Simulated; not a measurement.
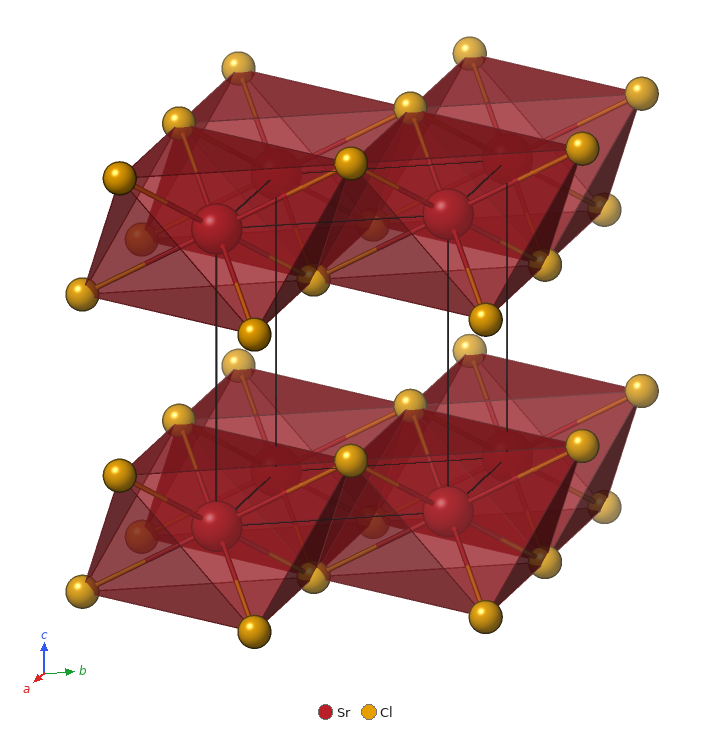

The figure gives a polyhedral picture of the atoms, viewed slightly off an axis. The frame is the unit cell; atoms at its boundary are shown with their periodic copies. A few atoms beyond the faces are included.

SrCl₂, a = 4.407 Å, b = 4.386 Å, c = 5.596 Å, α = 90.00°, β = 90.00°, γ = 119.51°. Strictly the space group is P-1 (No. 2, within 0.01 Å). It is a distorted form of a primitive hexagonal structure, space group P-3m1 (No. 164) within 0.25 Å: cadmium iodide (CdI₂, 1T) type. The structure comes from a structure type filled with these elements by a generator (whether the compound takes this form wasn't checked). The cell was then strained or its atoms displaced on purpose. The program was used for an electronic-structure calculation on it.

This one geometry was computed with an electronic-structure code (DFT, plane waves, PAW) at three levels of theory: PBE, r2SCAN and HSE06.

Q: How does the band gap change with the level of theory?

A: PBE: a gap of 5.16 eV, direct; r2SCAN: a gap of 5.79 eV, direct; HSE06: a gap of 6.45 eV, direct.

Q: Collect the results in a table.

A:
| level | cutoff (eV) | k-mesh of the run's cell | gap (eV) | pressure (GPa) |
| --- | --- | --- | --- | --- |
| PBE | 420 | 6×6×6 | 5.16 | 1.2 |
| r2SCAN | 500 | 6×6×6 | 5.79 | 0.6 |
| HSE06 | 420 | 6×6×4 | 6.45 | 0.8 |

Gaps are taken on the k-mesh, the band path or extra points of each run.

Wall-clock times with 3 atoms in the input: PBE single point, 3.1 s; r2SCAN single point, 8.3 s; HSE06 single point, 86 s. They ran on 4 threads (processor not recorded). This isn't a like-for-like benchmark. The program was a development build.
